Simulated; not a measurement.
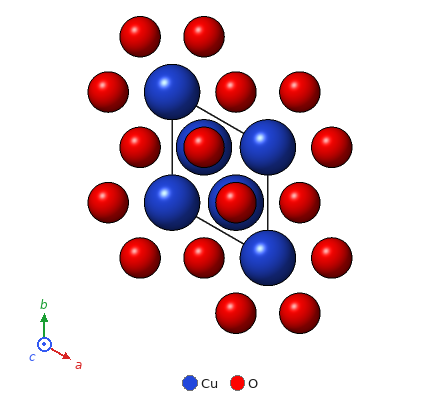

Cu3O2 (R-3m, No. 166): the geometry relaxed with the program, DFT PBE, scalar-relativistic, plane waves, PAW; the starting structure was generated, so it need not be a known form of this composition.

```
Cu O
1.0
     2.92519    0.00000    0.00000
    -1.46260    2.53329    0.00000
     0.00000    0.00000   20.75371
Cu O
9 6
Direct
  0.00000 0.00000 0.00000
  0.33333 0.66667 0.87780
  0.00000 0.00000 0.78887
  0.66667 0.33333 0.33333
  0.00000 0.00000 0.21113
  0.66667 0.33333 0.12220
  0.33333 0.66667 0.66667
  0.66667 0.33333 0.54447
  0.33333 0.66667 0.45553
  0.66667 0.33333 0.72677
  0.66667 0.33333 0.93989
  0.33333 0.66667 0.06011
  0.33333 0.66667 0.27323
  0.00000 0.00000 0.39344
  0.00000 0.00000 0.60656
```

Q: What will a projected-potential map along [001] show? Computed as the sum of neutral-atom potentials (tabulated electron scattering factors, B = 0.8 Å²) projected along the beam and smoothed by 0.25 Å; brighter is more positive. The display is stretched by a gamma of 0.7; percentages refer to the linear signal.

A: The columns repeat on a hexagonal net with a repeat of 1.69 Å (plane group p6mm). All columns are alike (3 Cu + 2 O). The shortest distance between visible columns is 1.69 Å in projection. Along the beam the structure repeats every 20.75 Å (by the cell; the image doesn't show it).

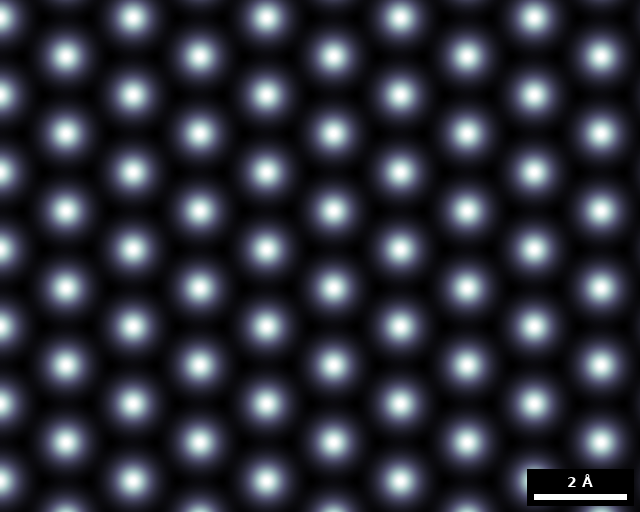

The simulated image.

Q: What mean inner potential do neutral atoms give for this crystal?

A: About 19 V (the sum of the forward scattering factors over the cell volume; bonding usually lowers the true value).

Timing: the PBE cell relaxation behind this (5 atoms in its input) needed 7.9 min on one thread (processor not recorded). Launch command: `dft run input.yaml --threads 1 --pin off --max-ram 2560MiB --backend cpu --events-out ev --progress --plain --runs-dir out`. The program was a development build.
